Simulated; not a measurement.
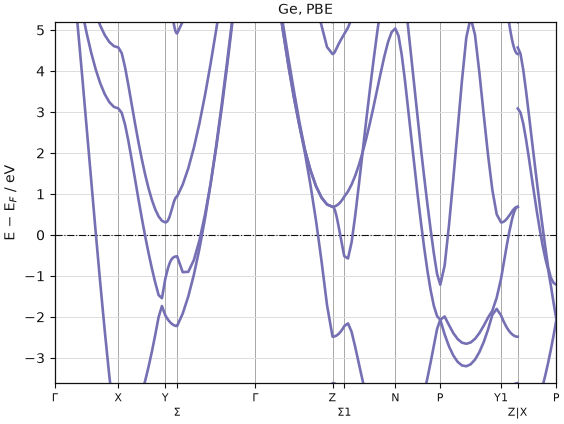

Band structure. Energies are counted from the Fermi level.

Q: Which Bravais lattice do the labels of the path belong to?

A: A body-centred tetragonal lattice: the path Γ–X–Y–Σ–Γ–Z–Σ1–N–P–Y1–Z|X–P runs through the special points of its Brillouin zone.

System: Ge, space group I4/mmm, 1 atom in the primitive cell; a = 3.217 Å, c = 3.746 Å (tetragonal axes).

PBE, built-in PAW, no spin polarisation, no spin-orbit coupling, 12×12×12 k mesh, 420 eV cutoff, Fermi-Dirac smearing of 0.05 eV.

Q: Does this material conduct, going by its bands?

A: A metal: 3 bands cross the Fermi level along this path.

Q: On which lines of the path do bands cross the Fermi level?

A: Bands cross the Fermi level on Γ–X, X–Y, Σ–Γ, Γ–Z, Z–Σ1, Σ1–N, N–P, P–Y1, Y1–Z and X–P, and not on Y–Σ.

The cell was built by a generator and needn't be a form met in nature. In reduced coordinates of the cell that was run, X is (0, 0, 0.5), Y is (−0.369, 0.369, 0.5), Σ is (−0.434, 0.434, 0.434), Z is (0.5, 0.5, −0.5), Σ1 is (0.434, 0.566, −0.434), N is (0, 0.5, 0), P is (0.25, 0.25, 0.25) and Y1 is (0.5, 0.5, −0.369).

The PBE band structure behind this took 1.6 s of wall time on 2 threads of Arm Neoverse V2, with a peak memory of 0.3 GiB. The command was `dft run input.yaml --threads 2 --pin off --max-ram 5632MiB --backend cpu --events-out ev --progress --plain --runs-dir out`. The host was shared with other jobs. The program was a development build.
